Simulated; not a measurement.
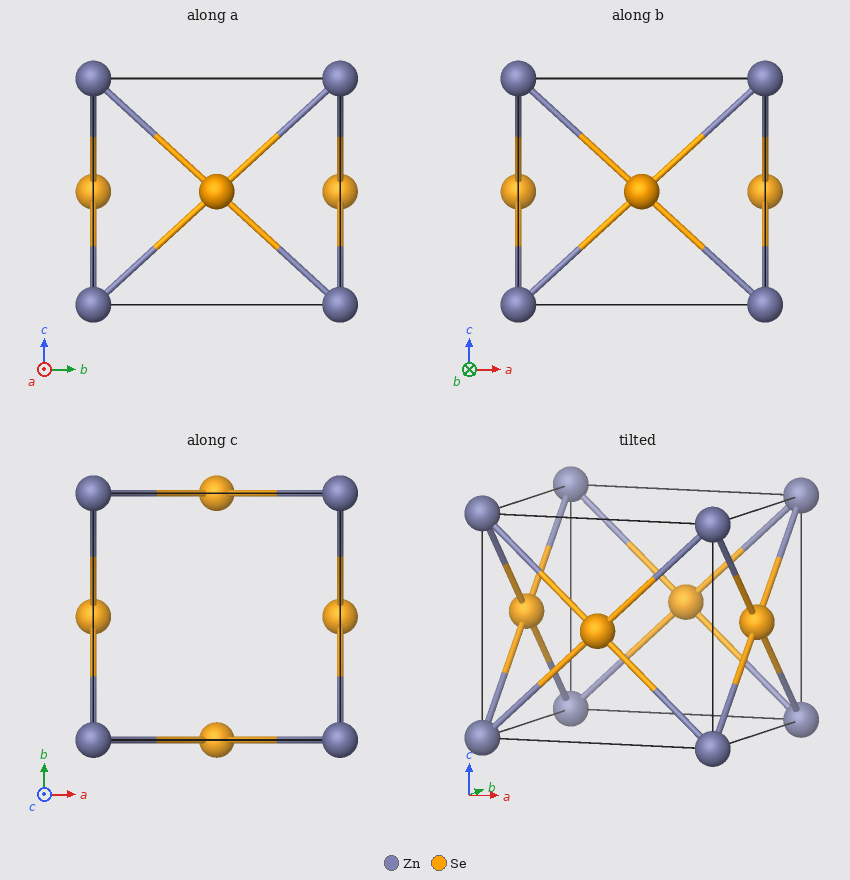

This ball-and-stick model is shown along the a axis, along the b axis, along the c axis and slightly off an axis. The wireframe shows the conventional unit cell.

Lattice parameters: a = 4.1557 Å, b = 4.1557 Å, c = 3.8092 Å, α = 90.000°, β = 90.000°, γ = 90.000°.

### Transcribe the picture into a CIF in P1 with every atom of the cell.

```cif
data_structure
_symmetry_space_group_name_H-M 'P 1'
_symmetry_Int_Tables_number 1
_cell_length_a 4.1557
_cell_length_b 4.1557
_cell_length_c 3.8092
_cell_angle_alpha 90.000
_cell_angle_beta 90.000
_cell_angle_gamma 90.000
_cell_volume 65.78
loop_
_atom_site_label
_atom_site_type_symbol
_atom_site_fract_x
_atom_site_fract_y
_atom_site_fract_z
_atom_site_occupancy
Zn1 Zn 0.0000 0.0000 0.0000 1
Se1 Se 0.0000 0.5000 0.5000 1
Se2 Se 0.5000 0.0000 0.5000 1
```

The structure was taken from a random cell made by a generator, so it need not be a real form of the compound. Earlier steps of the study may have refined or changed the cell and positions. A calculation with the program used it as input.

The PBE single point behind this (6 atoms in its input) needed 8.1 s of wall time on one thread of Intel Xeon 6975P-C (Granite Rapids), with a peak memory of 0.55 GiB. The command was `dft run input.yaml --threads 1 --pin off --max-ram 2560MiB --backend cpu --events-out ev --progress --plain --runs-dir out`. The host was shared, and the program was a development build.
